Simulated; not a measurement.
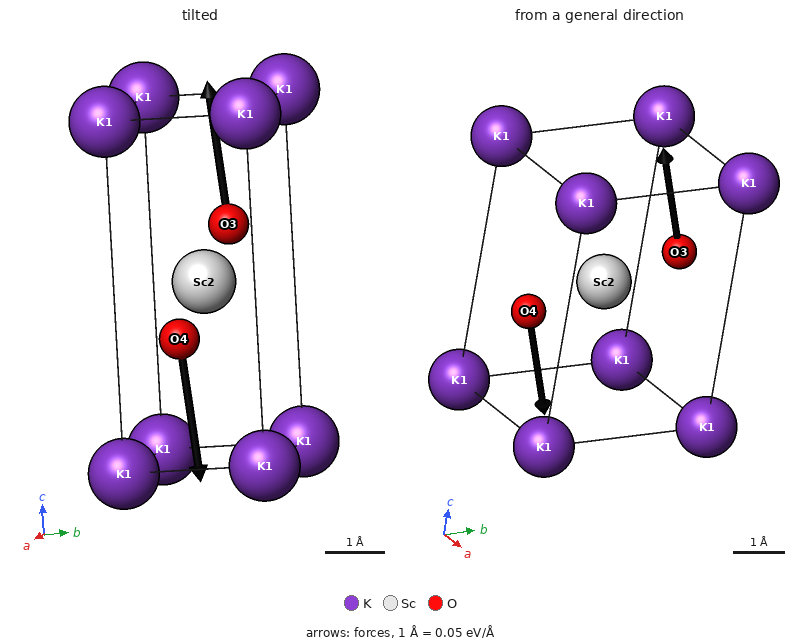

Structure drawing (spheres-only), viewed slightly off an axis and from a general direction. The frame is the cell (the run's own, in a reduced setting); atoms at its boundary are shown with their periodic copies. The arrows are the computed forces on the atoms.

System: KScO2. The numbers come from DFT, PBE, plane waves, PAW, using a cutoff energy of 420 eV, k-points about 0.23 Å⁻¹ apart, Fermi-Dirac smearing of 0.02 eV, no spin polarisation.

**Could this be the end point of a relaxation?**

No. The atoms still feel forces of up to about 0.11 eV/Å, above a usual threshold of 0.01 to 0.03 eV/Å.

**Find the atom with the largest force.**

O3 and O4, about 0.11 eV/Å.

Origin of the cell: a structure type filled with these elements by a generator (whether the compound takes this form wasn't checked). The cell was then strained or its atoms displaced on purpose. It was the input of a calculation with the program.

The PBE single point behind this (4 atoms in its input) took 2.8 s of wall time on 2 threads (processor not recorded). The program was a development build.
